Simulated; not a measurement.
**Band-structure calculation, with input and output: MoSe₂ (part 1 of 2)**

The run: band-structure calculation of MoSe₂ (P6₃/mmc, 6 atoms in the cell). Method and program: DFT, r2SCAN with spin-orbit coupling, plane waves, PAW.

The structure was built on a prototype by a generator. The geometry comes from this level: r2scan-rvv10 (a point of a series of strains).

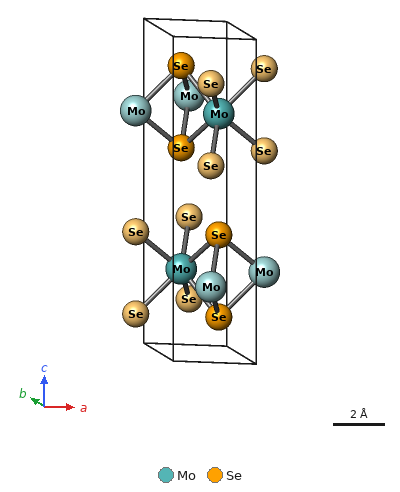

Figure 1. The structure (ball-and-stick view of the cell of the calculation, seen slightly off an axis; neighbours outside the cell are drawn fainter). An atom can appear more than once, as a periodic image. Near neighbours in the periodic cell (some may lie outside the picture): Mo has 6 Se at 2.53 Å; Se has 3 Mo at 2.53 Å.

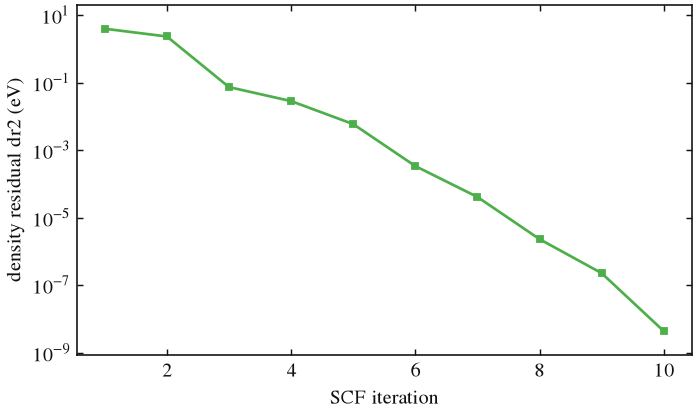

Figure 2. Convergence of the self-consistent field: density residual dr2 against the SCF iteration. The residual falls at every step.

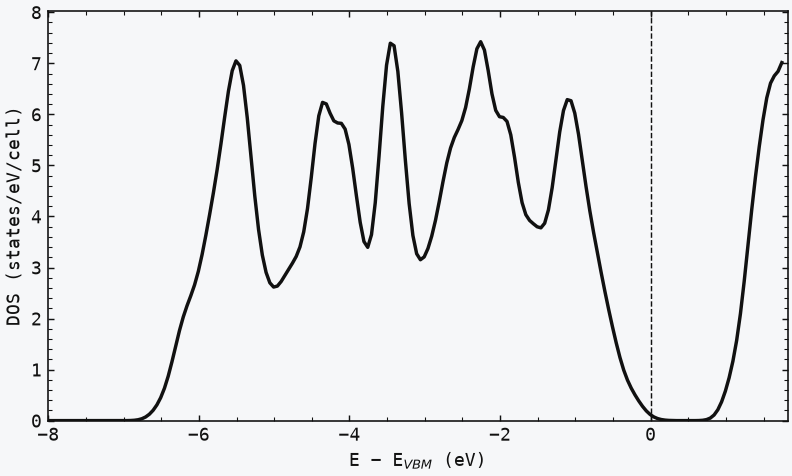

Figure 3. Density of states (the curve is built from the levels of the k mesh with Gaussians 0.3 eV wide, which also blur the band edges), with energies from the valence-band top. There is a gap of 1.02 eV on the k-point mesh. The curves stop near 1.3 eV above the Fermi level, where the computed bands end. Small ripples come from the finite k-point mesh.

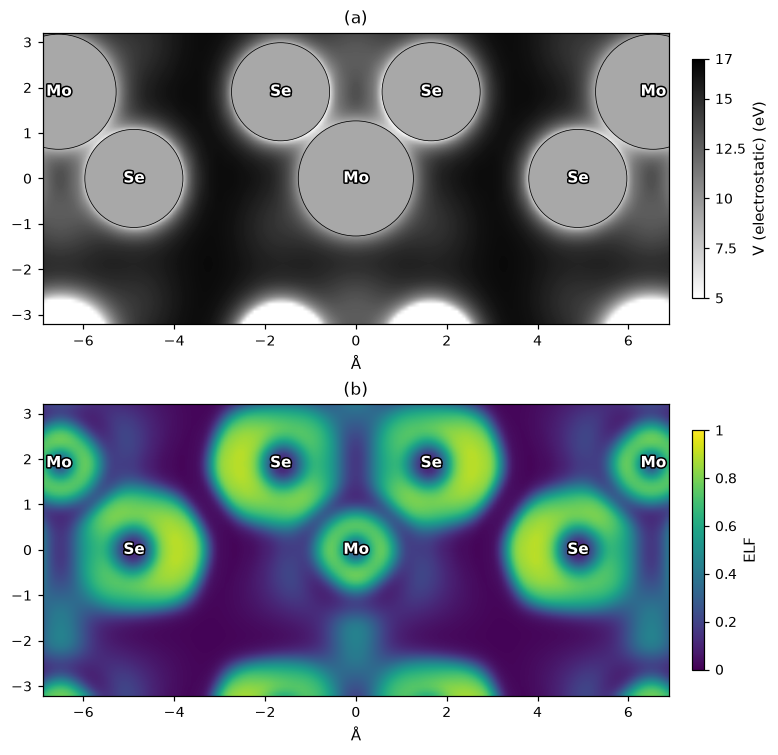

Figure 4. (a) electrostatic potential energy of an electron; (b) electron localisation function on the (110) plane of the conventional cell. Grey discs, where drawn, cover atomic cores. Mo–Se (2.53 Å): the ELF is about 0.50 at the midpoint. The strong features right at Mo lie inside the PAW spheres (semicore, d or f shells) and say nothing about bonding. Outside the cores the potential energy rises away from the atoms and is highest about 2.5 Å from the nearest atoms; outside the discs it spans about 11 eV, and its zero is arbitrary. The plotted fields are those of the smooth pseudo-waves, so they aren't physical inside the PAW spheres.

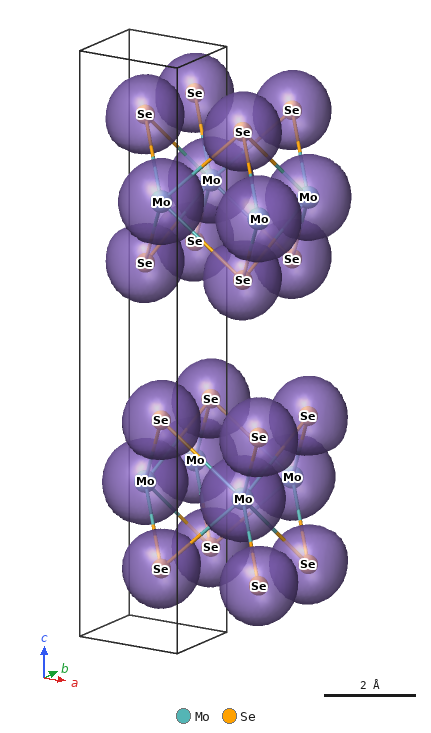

Figure 5. Isosurface of the valence charge density (pseudo) at 0.8 e/Å³ (purple), seen slightly off an axis. Sticks mark near contacts. The outline is the cell set on symmetry axes. At this value the density breaks into separate islands; it holds about 75 % of the electrons treated as valence (semicore included). It is pinched off along the Mo–Se (2.53 Å) contacts. On the grid the lowest density along these lines, outside the cores, is 0.54 e/Å³ (Mo–Se, 2.53 Å).

These pictures come from the run below.

### Input file
```yaml
crystal:
  lattice:
    - [3.3053967672, 0.0, 0.0]
    - [-1.6526983836, 2.86255757, 0.0]
    - [0.0, 0.0, 13.0878310267]
  atoms:
    - { symbol: Mo, position: [0.3333333333, 0.6666666667, 0.25] }
    - { symbol: Mo, position: [0.6666666667, 0.3333333333, 0.75] }
    - { symbol: Se, position: [0.6666666667, 0.3333333333, 0.376631421] }
    - { symbol: Se, position: [0.6666666667, 0.3333333333, 0.123368579] }
    - { symbol: Se, position: [0.3333333333, 0.6666666667, 0.876631421] }
    - { symbol: Se, position: [0.3333333333, 0.6666666667, 0.623368579] }
kpoints:
  mp_grid: { grid: [12, 12, 2] }
  band_path:
    path:
      - [0.0, 0.0, 0.0]
      - [0.5, 0.0, 0.0]
      - [0.3333333333, 0.3333333333, 0.0]
      - [0.0, 0.0, 0.5]
      - [0.5, 0.0, 0.5]
      - [0.3333333333, 0.3333333333, 0.5]
      - [0.182292, 0.184896, 0.0]
    npoints: 1
hamiltonian:
  xc: r2scan
scf:
  occupations: { method: fermi_dirac, width: 0.02 }
  n_extra_bands: 10
magnetization:
  noncollinear: true
  spin_orbit: true
output:
  forces: true
  stress: true
  eigenvalues: true
  write_density: true
  write_potential: true
  elf: true
  volumetric_format: npy
```

### The program's output
```
scf.n_extra_bands = 10 over 92 filled bands (N_el = 92.0): the run solves 102 bands
Engine: dft, x86_64-unknown-linux-gnu
Pseudopotentials: kind: paw_fr
Pseudopotential: Mo, paw_fr, valence charge 14, recommended cutoff 500 eV (meta_gga), Mo.paw#standard-fr
Pseudopotential: Se, paw_fr, valence charge 16, recommended cutoff 500 eV (meta_gga), Se.paw#standard-fr
Functional definition: r2SCAN
  parameter k0 = 0.174
  parameter k1 = 0.065
  parameter a1 = 4.9479
  exchange = r2scan_x(k0 = k0, k1 = k1, a1 = a1)
  correlation = r2scan_c
non-collinear run that drives no moment, with spin-orbit: no starting moment large enough to seed its density (crystal.atoms[].spin), no starting occupations that ask for one, no magnetisation constraint and no magnetic field, so the semilocal B_xc is pinned to zero
Crystal: 6 atoms, lattice volume = 123.836 Å³
Basis set: ecut = 500 eV, 3119 PW (Γ), exchange–correlation on 100×100×384 points (64 copies of the dense FFT grid, shifted against one another)
Bands: 102, of which v1, the nominal top of the filled ones, is band 92 counted from 1 (91 counted from 0)
Symmetry: 24 space group operations + 24 with time reversal
Magnetic group: BNS 194.264 (UNI 1494), of the structure as read, at distance tolerance 5.0e-5 Å
k-points: 38 of 288
Projection manifold: j_resolved (fully-relativistic pseudo-atomic orbitals)
Non-local potential: Mo, projectors of the file, l = 0: 3, l = 1: 4, l = 2: 4, l = 3: 2
Non-local potential: Se, projectors of the file, l = 0: 2, l = 1: 4, l = 2: 6, l = 3: 2
PAW form: soft (Blöchl's): semilocal exchange-correlation on the pseudo side does not see the compensation charge
PAW frozen core: Mo, regenerated for the run's functional (the file was generated under x = pbe(κ = 0.804, μ = 0.2195149727645171), c = pbe(β = 0.06672455060314922))
PAW frozen core: Se, regenerated for the run's functional (the file was generated under x = pbe(κ = 0.804, μ = 0.2195149727645171), c = pbe(β = 0.06672455060314922))
PAW one-centre angular grid: Mo, 590 points (default); XC on 224 Gauss nodes
PAW one-centre angular grid: Se, 590 points (default); XC on 265 of its mesh's 2701 points in the sphere
Initial density: superposition of atomic densities (chi_scale 0.1, normalization cell, long waves kept (reshape's long-wave potential 0.09 eV rms))
Initial wavefunctions: pseudopotential atomic-orbital guess
Functional: x = r2scan, c = r2scan; τ floored in thin density (d = 2e-4 eV/Å³)
```

Time and hardware: the run behind this (6 atoms in its input) took 15 s of wall time on one NVIDIA H100 GPU, with 2 threads of AMD EPYC 7R13 (Zen 3). The host was shared with other jobs. The program was a development build.
